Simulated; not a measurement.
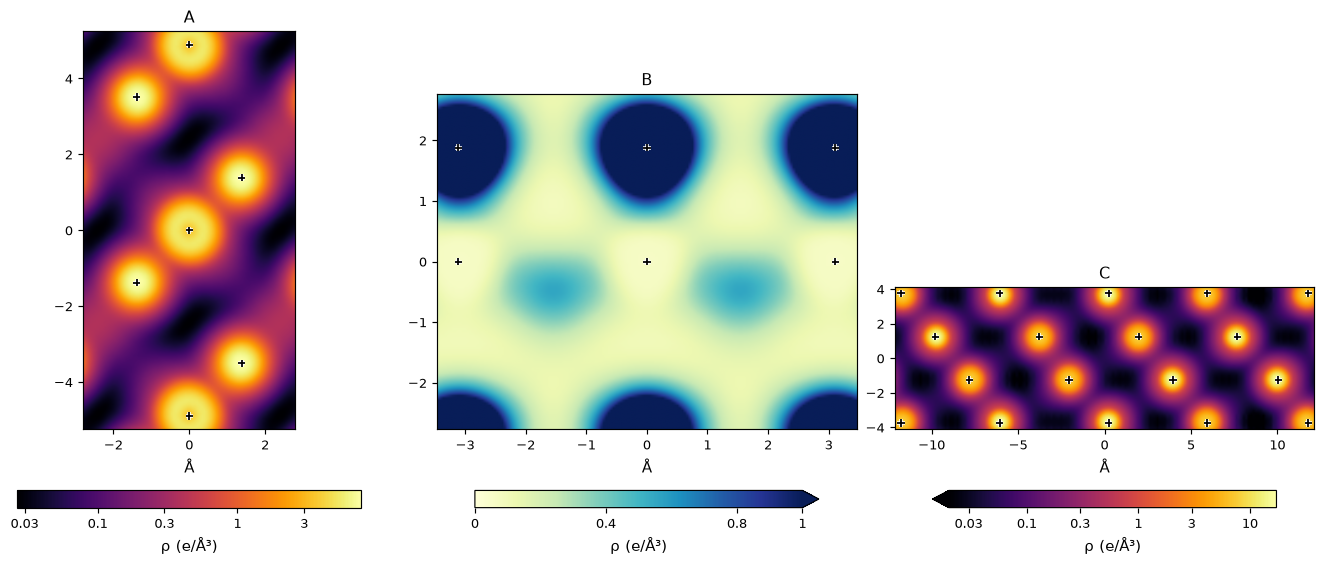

The valence charge density (pseudo) of 3 systems, each on a plane through atoms (crosses mark nuclei in the plane).

Computed with DFT, PBE, plane-wave PAW, default files, scalar-relativistic.

System 1: BiTe, the (110) plane of the conventional cell. Space group P-3m1; computed pressure about 5 GPa in this cell.

```
Bi Te
1.0
     4.33173    0.00000    0.00000
    -2.16586    3.75139    0.00000
     0.00000    0.00000   23.55905
Bi Te
6 6
Direct
  0.00000 0.00000 0.12380
  0.00000 0.00000 0.87620
  0.33333 0.66667 0.29217
  0.66667 0.33333 0.70783
  0.66667 0.33333 0.46375
  0.33333 0.66667 0.53625
  0.33333 0.66667 0.05039
  0.66667 0.33333 0.94961
  0.66667 0.33333 0.20845
  0.33333 0.66667 0.79155
  0.00000 0.00000 0.36633
  0.00000 0.00000 0.63367
```

System 2: WO₂, the (001) plane of the conventional cell. Space group P4₂/mnm; computed pressure about 5 GPa in this cell; the program warned that a starting moment wasn't kept; spin-polarised, but the moments vanished.

```
W O
1.0
     4.89219    0.00000    0.00000
     0.00000    4.89219    0.00000
     0.00000    0.00000    2.78834
W O
2 4
Direct
  0.00000 0.00000 0.00000
  0.50000 0.50000 0.50000
  0.28290 0.28290 0.00000
  0.21710 0.78290 0.50000
  0.71710 0.71710 0.00000
  0.78290 0.21710 0.50000
```

System 3: AlN, the (100) plane of the conventional cell. Space group P6₃mc; computed pressure about 10 GPa in this cell.

```cif
data_structure
_symmetry_space_group_name_H-M 'P 1'
_symmetry_Int_Tables_number 1
_cell_length_a 3.1100
_cell_length_b 3.1100
_cell_length_c 4.8306
_cell_angle_alpha 90.000
_cell_angle_beta 90.000
_cell_angle_gamma 120.000
_cell_volume 40.46
loop_
_atom_site_label
_atom_site_type_symbol
_atom_site_fract_x
_atom_site_fract_y
_atom_site_fract_z
_atom_site_occupancy
Al1 Al 0.66667 0.33333 0.99661 1
Al2 Al 0.33333 0.66667 0.49661 1
N1 N 0.66667 0.33333 0.38539 1
N2 N 0.33333 0.66667 0.88539 1
```

> Which map belongs to which system?

Panel A is system 2, WO₂: the plane holds W and O. W–O (1.96 Å): ρ is about 0.94 e/Å³ halfway. Panel B is system 3, AlN: the plane holds Al and N. Al–N (1.88 Å): ρ at the midpoint is about 0.7 e/Å³. Panel C is system 1, BiTe: the plane holds Bi and Te. Bi–Bi (3.03 Å): ρ at the midpoint is about 0.31 e/Å³.

Timing: 3 timed runs behind this (inputs of 4 to 12 atoms) needed 12 to 75 s of wall time each, on 1 to 4 threads of Intel Xeon 6975P-C (Granite Rapids) or Intel Xeon Platinum 8259CL (Skylake/Cascade Lake). Launch command of the longest: `dft run input.yaml --threads 4 --pin off --max-ram 8192MiB --backend cpu --events-out ev --progress --plain --runs-dir out`. The hosts were shared with other jobs. The program was a development build.
